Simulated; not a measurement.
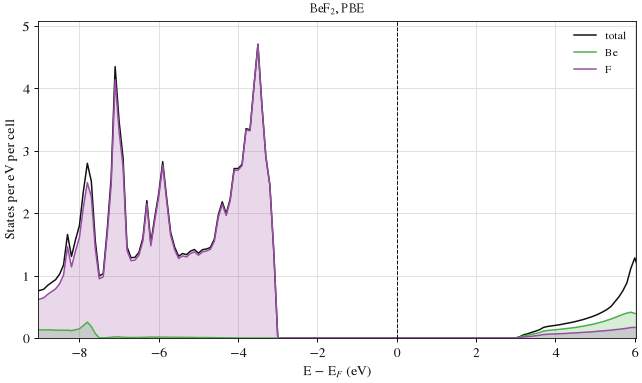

What does this figure show?

Density of states of BeF2, space group I4/mmm (No. 139), 3 atoms in the cell. DFT PBE, scalar-relativistic, plane waves, PAW, no spin polarisation, 14×14×14 k mesh, 420 eV cutoff, Gaussian smearing of 0.02 eV. Energies are counted from the Fermi level. The partial curves are projected on Löwdin-orthogonalised atomic shells.

There is a gap; over the k points computed it is 6.08 eV. By projected weight, the top eV of the valence band is F almost alone; the bottom eV of the conduction band is Be (65 %) and F (35 %).

The structure is an invented one, so it need not be a known or stable phase.

Timing: the PBE single point behind this (3 atoms in its input) needed 40 s of wall time on one thread of Arm Neoverse V1, with a peak memory of 0.43 GiB. The host was shared, so the time is rough. The program was a development build.
